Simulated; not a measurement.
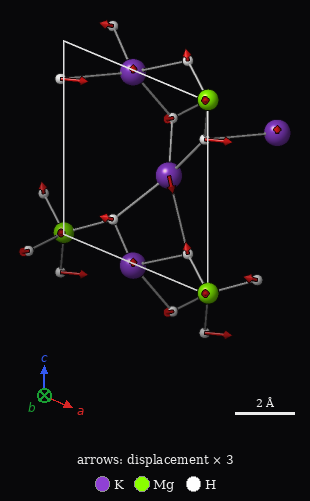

A relaxation of a crystal of K2MgH4 (built on the Al2ZnS4-82 type type). The starting structure is drawn; red arrows show the displacements (the part carried along by the change of the cell is left out), 3 times their true length.

A ball-and-stick model of the cell of the calculation, reduced to other axes, seen along the b axis. Lengths and directions refer to the drawn axes.

Case: shaken.

Theory: DFT, PBEsol, plane waves, PAW.

Input file:
```yaml
crystal:
  lattice:
    - [-2.7756456642, 2.8154897636, 6.152176834]
    - [2.664975265, -2.7978665384, 6.0952782721]
    - [2.7080188721, 2.7302397463, -6.144360887]
  atoms:
    - { symbol: K, position: [0.4940537117, 0.5071259641, 0.0123583525] }
    - { symbol: K, position: [0.2696595512, 0.8026125376, 0.5397690379] }
    - { symbol: Mg, position: [0.0267624228, 0.0068642872, 0.024779907] }
    - { symbol: H, position: [0.1954942495, 0.0827875103, 0.4409859126] }
    - { symbol: H, position: [0.6567022983, 0.818196394, 0.6781467941] }
    - { symbol: H, position: [0.2325630099, 0.8411634305, 0.889950944] }
    - { symbol: H, position: [0.9091812606, 0.3054243866, 0.0472743504] }
kpoints:
  mp_grid: { grid: [4, 4, 4] }
hamiltonian:
  xc: pbesol
scf:
  occupations: { method: fermi_dirac, width: 0.05 }
relax:
  f_tol: 0.01
  cell: {}
  max_steps: 120
```

Command:
```bash
dft run input.yaml --threads 4 --pin off --max-ram 4608MiB --backend cpu --events-out ev --progress --plain --runs-dir out
```

> Describe the change and its energy.

Over 5 accepted moves (6 points after the start) the energy falls by 52.8 meV per atom. Largest force component: 0.79 eV/Å at the start, 0.0063 eV/Å at the end. Pressure: −0.26 GPa at the start and −0.02 GPa at the end. At 1 point the geometry stayed and the basis and grid were re-selected for the new cell (energy shift of 0.2 meV per atom at most each time). H5 moves most relative to the cell: 0.36 Å roughly along [3 −1 1]. Largest moves by element: H 0.36 Å, K 0.23 Å, Mg 0.13 Å. The drawn cell changes as follows: a 5.374 → 5.381 Å (+0.1 %), b 5.546 → 5.376 Å (−3.1 %), c 7.179 → 7.196 Å (+0.2 %), α 112.3° → 112.9°, β 110.4° → 111.6°, γ 91.4° → 90.1°; the volume changes by −3.7 %. Among the contacts that change: K2–H7 2.937 → 2.572 Å, K2–H5 2.259 → 2.581 Å, K1–H5 2.856 → 2.598 Å, K2–H4 2.349 → 2.564 Å. Bond angles that change, for instance: H5–Mg3–H7 91.8° → 110.4°, K2–H5–Mg3 150.2° → 134.6°, H4–K2–H6 133.7° → 123.6°. The space group stays P1 (No. 1). The run took 14 s on 4 threads of Arm Neoverse V2, on a shared host, peak memory 0.39 GiB.
